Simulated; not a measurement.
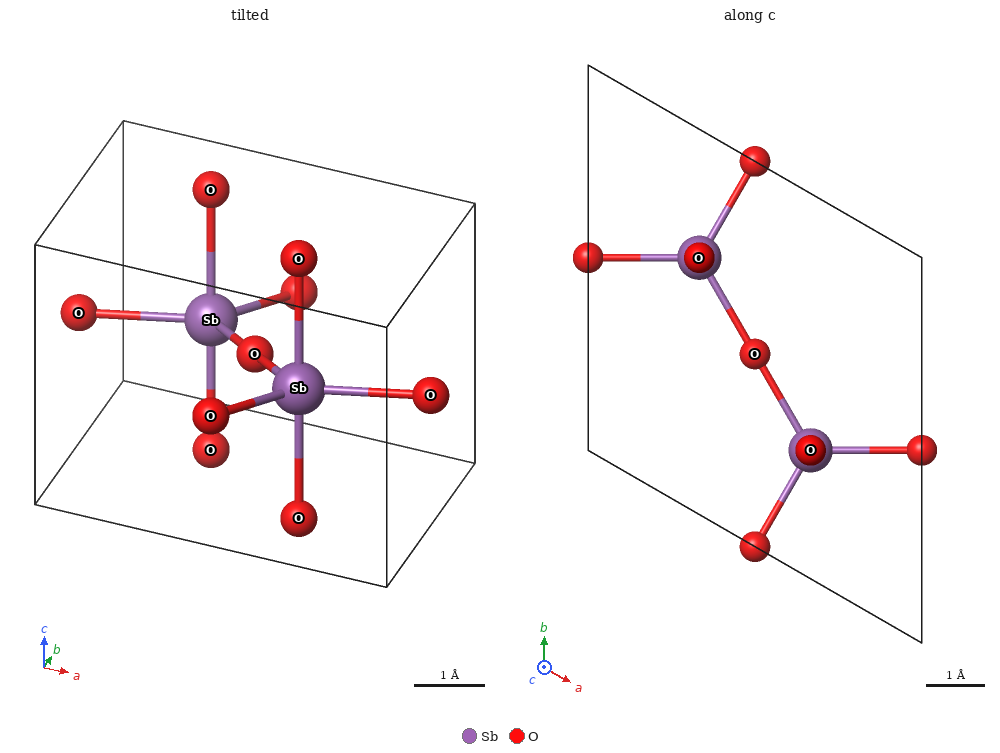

A ball-and-stick rendering, viewed slightly off an axis and along the c axis. The wireframe shows the conventional unit cell. Cell: a = 6.66 Å, b = 6.66 Å, c = 3.87 Å, α = 90.00°, β = 90.00°, γ = 120.00°.

Origin of the cell: a structure type filled with these elements by a generator (whether the compound takes this form wasn't checked). Earlier steps of the study may have refined or changed the cell and positions. The program was used for an electronic-structure calculation on it.

Question: In words:

Answer: Composition: Sb$_{2}$O$_{5}$. The lattice is primitive hexagonal and the space group P6/mmm (No. 191). It has 7 atoms to the cell (2 Sb, 5 O). The Sb atoms are each bonded to five O in a trigonal bipyramidal arrangement at about 1.9 Å. Each O has two Sb in a linear arrangement at about 1.9 Å. The bonds build a three-dimensional framework.

Run with DFT PBE, scalar-relativistic, plane waves, PAW and these settings: plane waves up to 420 eV, Brillouin-zone sampling on a 6×6×10 mesh, Gaussian smearing of 0.1 eV, no spin polarisation.

Question: Does it come out as a metal, or with a gap?

Answer: No gap: in this calculation bands cross the Fermi level.

Question: What net charge does each kind of atom have (Bader)?

Answer: Sb +3.01 e; O -1.20 e.

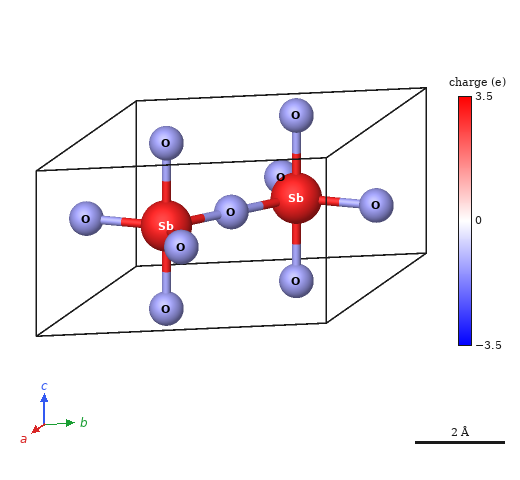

The atoms coloured by those charges. The run's cell of 7 atoms is drawn.

Question: Are forces and stress small enough to call this relaxed?

Answer: Yes. All forces vanish to within 0.01 eV/Å. The pressure is 0.0 GPa, close to zero.

Time and hardware: the PBE single point behind this (7 atoms in its input) took 2.1 min (wall time) on one thread of Arm Neoverse V1, with a peak memory of 0.71 GiB. The command was `dft run input.yaml --threads 1 --pin off --max-ram 2560MiB --backend cpu --events-out ev --progress --plain --runs-dir out`. The host was shared, so the time is rough. The program was a development build.
